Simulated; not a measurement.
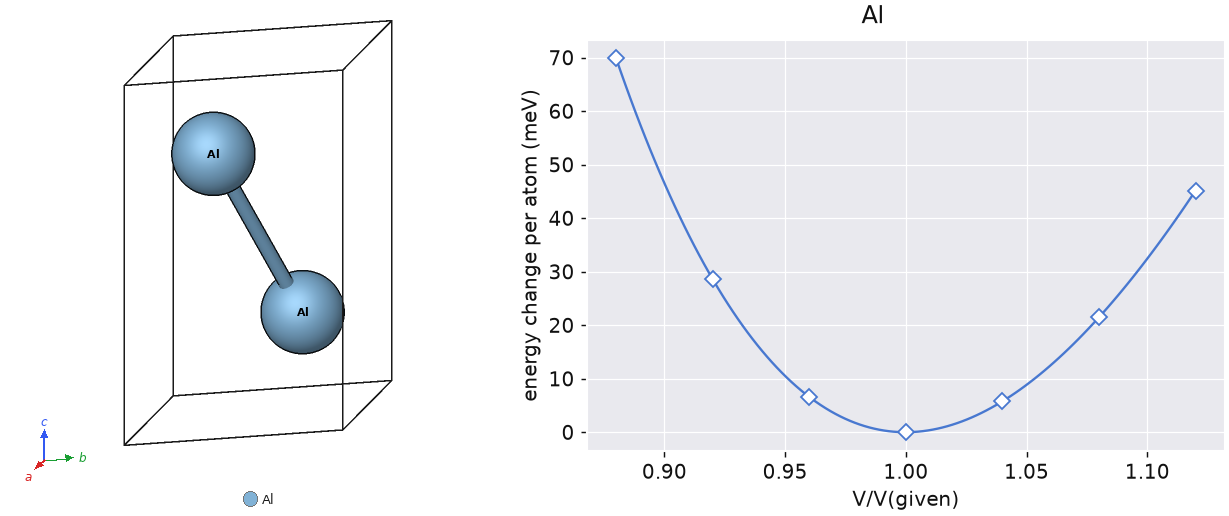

The plot gives the computed energy change per atom against V/V(given) for Al, space group P6_3/mmc (No. 194). The conventional cell is drawn beside the plot.

Cell as given: a = 2.897 Å, b = 2.897 Å, c = 4.660 Å, α = 90.00°, β = 90.00°, γ = 120.00°; 2 atoms.

Method: plane-wave DFT, scalar-relativistic PAW made under PBE with cores redone for the functional, no dispersion; the given relaxed cell is scaled uniformly, energy at zero smearing counts from the unscaled cell, pressure at the given Fermi-Dirac smearing is positive in compression. Level: RPBE, no spin polarisation.

| setting | value |
| --- | --- |
| wave cutoff | 420 eV |
| smearing width | 0.1 eV |
| k mesh | 14×14×8 |

V(given) is 16.93 Å³/atom.

This calculation gives: equilibrium volume 16.93 Å³/atom and bulk modulus 72.9 GPa.

Now the level changes from RPBE to BLYP, each curve being scaled from that level's own relaxed cell. The second calculation uses k mesh 14×14×7. Predict the effect.

The equilibrium volume rises from 16.93 to 17.64 Å³/atom (+4.2 %) and the bulk modulus falls from 72.9 to 52.7 GPa (−28 %).

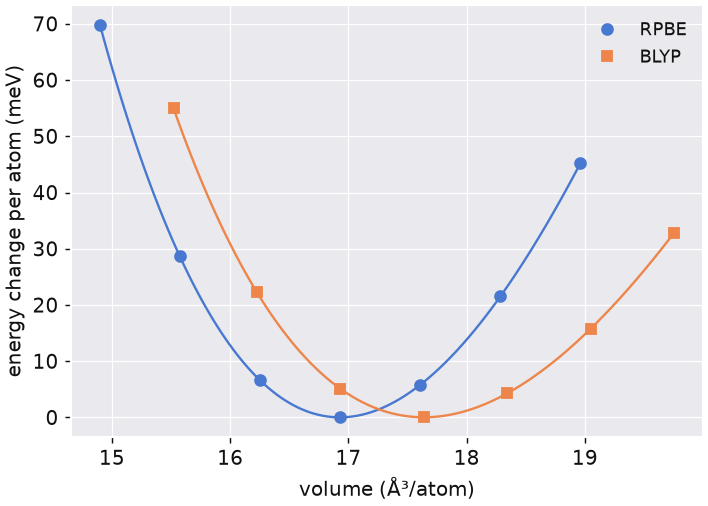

The two results together.

V0 and the bulk modulus come from third-order Birch–Murnaghan fits.

Wall time of the runs with 2 atoms in the input: BLYP equation of state (7 runs), 0.82 to 1.3 s each on 2 threads of Intel Xeon Platinum 8259CL (Skylake/Cascade Lake); RPBE equation of state (7 runs), 1.2 to 1.6 s each on 2 threads (processor not recorded). This isn't a like-for-like benchmark. Some hosts were shared, so the times are rough. The program was a development build.
